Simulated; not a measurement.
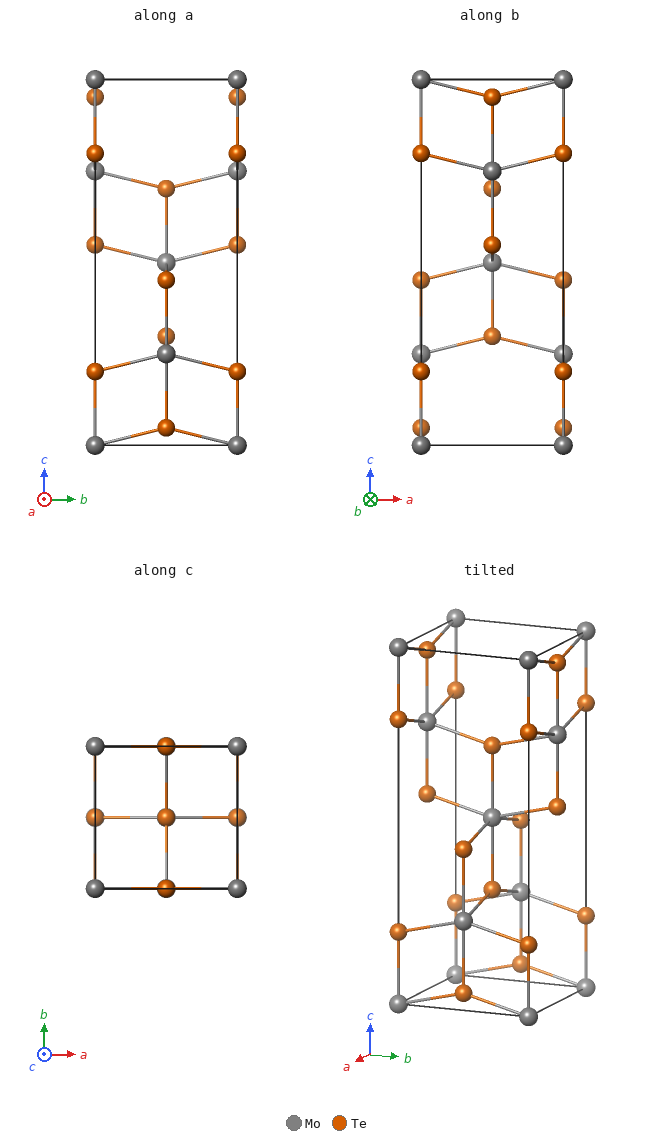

View along the a axis, along the b axis, along the c axis and slightly off an axis, drawn as a ball-and-stick model. The lines enclose the conventional unit cell; boundary atoms appear with their images.

Lattice parameters: a = 5.207 Å, b = 5.207 Å, c = 13.398 Å, α = 90.00°, β = 90.00°, γ = 90.00°.

Put the structure into a table of Wyckoff sites, with free fractional coordinates to two decimals.

Space group I4_1/amd:1 (No. 141).
```json
{"atom": "Mo", "site": "4a", "x": "0.00", "y": "0.50", "z": "0.25"}
{"atom": "Te", "site": "8e", "x": "0.00", "y": "0.50", "z": "0.05"}
```

Origin of the cell: a structure type filled with these elements by a generator (whether the compound takes this form wasn't checked). The picture shows the end point of a geometry optimisation with DFT, PBEsol, plane waves, PAW.

The PBEsol relaxation behind this (6 atoms in its input) took 56 s of wall time on 2 threads of AMD EPYC 7R13 (Zen 3), with a peak memory of 1 GiB. The host was shared, so the time is rough. The program was a development build.
